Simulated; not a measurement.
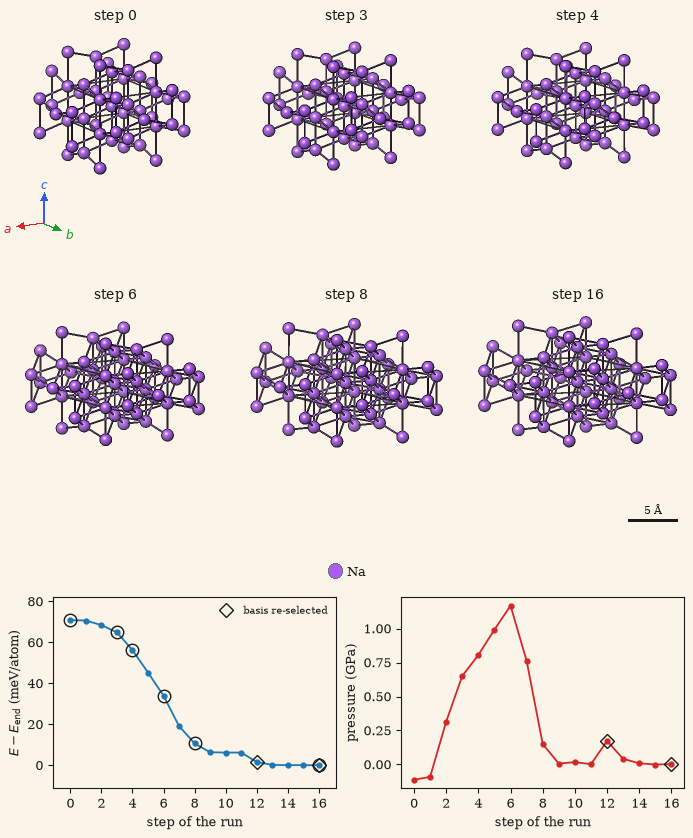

Frames of a relaxation of a crystal of Na (a generated structure, set up in I4_1/amd), marked on the history of the run. A ball-and-stick model of the conventional cell (2 times the calculation's cell), seen from a free direction. Lengths and directions refer to the drawn axes.

Phase: beta-Sn type.

All numbers below come from an electronic-structure code, DFT, r2SCAN, plane waves (500 eV) with PAW, scalar-relativistic. Settings: plane-wave cutoff 500 eV; k-point mesh 10 × 10 × 7; occupations fermi dirac; smearing width 0.1 eV; no spin polarisation; cell and atoms relaxed; force threshold 0.01 eV/Å; at most 60 steps.

> What happens along the run?

Over 14 accepted moves (16 points after the start) the energy falls by 70.8 meV per atom. Pressure: −0.11 GPa at the start and 0.00 GPa at the end. At 2 points the geometry stayed and the basis and grid were re-selected for the new cell (energy shift of 4.5 meV per atom at most each time). The atoms keep their places relative to the cell (all moves are under 0.005 Å). The volume changes by −4.3 %, with a = b 6.620 → 7.094 Å (+7.2 %), c 3.614 → 3.659 Å (+1.2 %), α 90.0° → 89.8°, β 90.0° → 89.8°, γ 90.0° → 124.6°. Some distances before and after: Na–Na 5.018 → 3.756 Å, Na–Na 5.018 → 3.782 Å, Na–Na 3.431 → 3.663 Å, Na–Na 3.614 → 3.659 Å. Among the angles between lasting bonds that change: Na–Na–Na 94.0° → 126.5°, Na–Na–Na 94.0° → 61.7°. The space group (tolerance 0.01 Å) goes from I4_1/amd (No. 141) to C2/c (No. 15). The run took 8.8 min on 1 thread of Intel(R) Xeon(R) Platinum 8259CL CPU @ 2.50GHz (Skylake/Cascade Lake), with other jobs on the host, peak memory 1 GiB. Energy changes below include the shifts from bases selected anew. From step 0 to 3: volume −9.7 %, energy −5.9 meV per atom. From step 3 to 4: volume −2.0 %, energy −8.7 meV per atom. From step 4 to 6: volume −4.2 %, energy −22.2 meV per atom. From step 6 to 8: Na atoms move most (0.04 Å), volume +9.4 %, energy −23.3 meV per atom. From step 8 to 16: Na atoms move most (0.06 Å), volume +3.2 %, energy −10.7 meV per atom.
